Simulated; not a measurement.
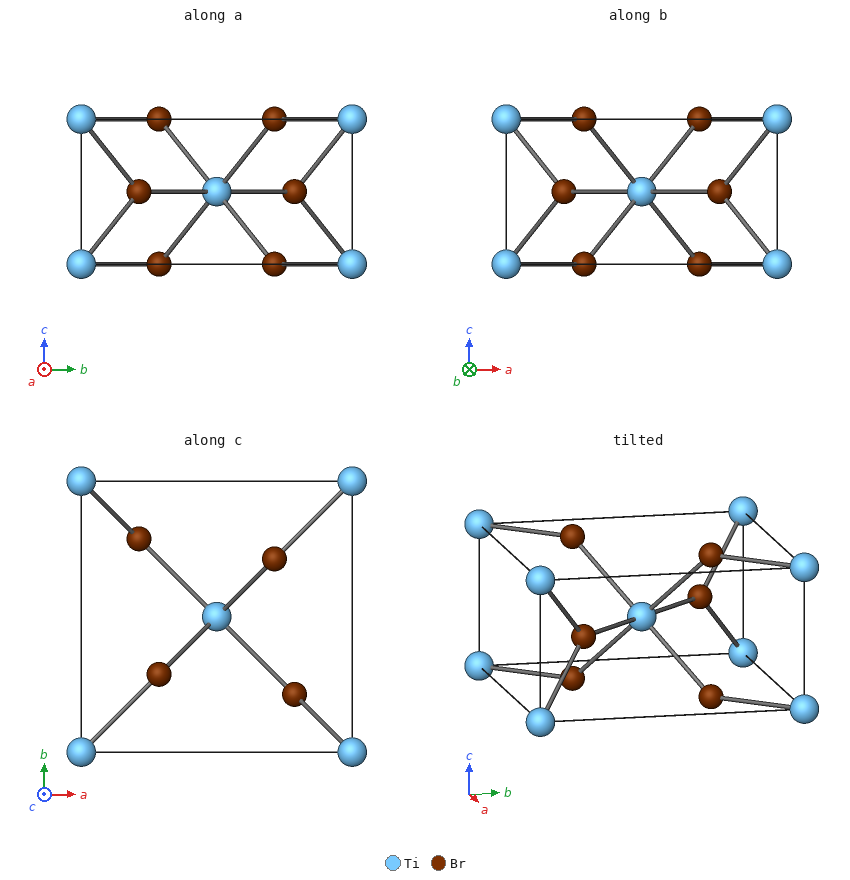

We look at a ball-and-stick model of the crystal along the a axis, along the b axis, along the c axis and slightly off an axis. The parallelepiped is the conventional unit cell.

Lattice parameters: a = 6.494 Å, b = 6.494 Å, c = 3.477 Å, α = 90.00°, β = 90.00°, γ = 90.00°. Put a along x and b in the xy plane.

> Convert the drawing into a POSCAR file, with free fractional coordinates to two decimals.

```
Ti Br
1.0
     6.494    0.000    0.000
     0.000    6.494    0.000
     0.000    0.000    3.477
Ti Br
2 4
Direct
  0.00 0.00 0.00
  0.50 0.50 0.50
  0.29 0.29 0.00
  0.71 0.71 0.00
  0.79 0.21 0.50
  0.21 0.79 0.50
```

The model was built from a structure type filled with these elements by a generator (whether the compound takes this form wasn't checked). Earlier steps of the study may have refined or changed the cell and positions. The program was used for an electronic-structure calculation on it.

Cost: the run behind this (6 atoms in its input) took 30 s (wall time) on 2 threads of Arm Neoverse V1, with a peak memory of 0.57 GiB. The host was shared, so the time is rough. The program was a development build.
